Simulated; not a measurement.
CHF3K (charge +1)

```xyz
6

K    -0.0718    0.4180   -2.6306
F     1.0605    0.6306    0.1924
C     0.0167   -0.0968    0.6066
F    -1.0885    0.5655    0.2467
F     0.0337   -1.2370   -0.0948
H     0.0495   -0.2803    1.6797
```

Geometry: PBE0-D4/def2-TZVP.

Level of theory: RKS PBE0-D4/def2-TZVPPD.

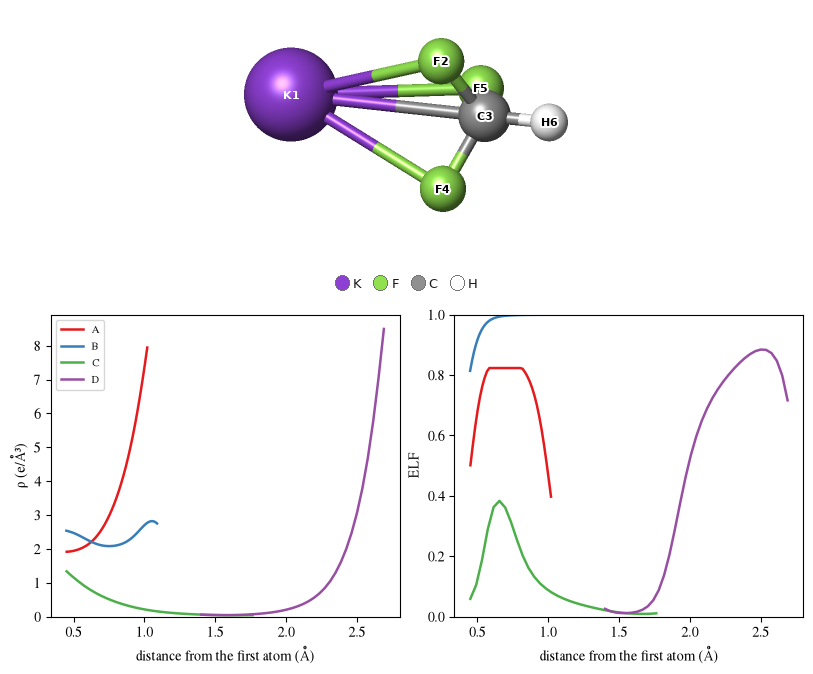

Figure 1. Total electron density and ELF along straight lines between neighbouring atoms. The curves leave out the atomic cores. The structure is drawn too.

**Which curve belongs to which contact (C–F, C–H, C–K and K–F)? The first atom named is at distance zero.**

Curve A: C–F (1.34 Å): ρ is about 2.4 e/Å³ halfway; the ELF peaks at about 0.80 between the atoms: a shared but strongly polarised pair. Curve B: C–H (1.09 Å): ρ is about 2.4 e/Å³ halfway; the ELF climbs to about 1 towards the hydrogen, as it does in any bond to H; a covalent bond by its length. Curve C: C–K (3.28 Å): ρ at the midpoint is about 0.04 e/Å³; the ELF is about 0 at the midpoint. Curve D: K–F (3.03 Å): ρ is about 0.04 e/Å³ halfway; the ELF is about 0 at the midpoint (a largely ionic contact).

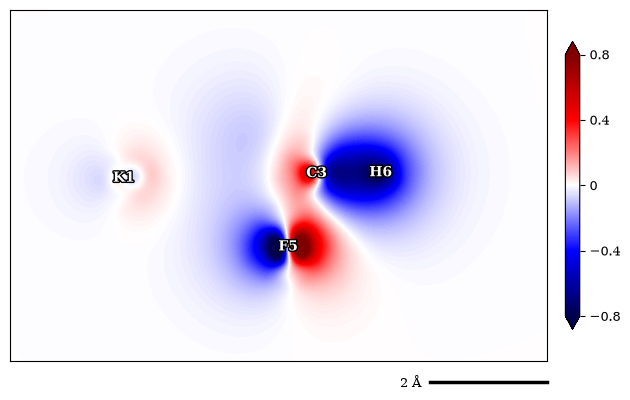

Figure 2. The HOMO on the plane of atoms K1, C3 and F5 (values in Å⁻³ᐟ²; the overall sign is arbitrary).

**Where does this orbital lie, and at what energy?**

By Hirshfeld shares it lies mainly on C3 (about 20 %), F2 (about 20 %), F4 (about 20 %), F5 (about 20 %) and H6 (about 20 %). Its energy is −16.02 eV.

Run time: the PBE0-D4/def2-TZVPPD run behind this (6 atoms in its input) took 2 s (wall time) on 4 threads of Arm Neoverse V2. Launch command: `dft run in.yaml --threads 4 --pin off --events-out ev --progress --plain --max-ram 9574MiB`. The host was shared, so the time is rough. The program was a development build.
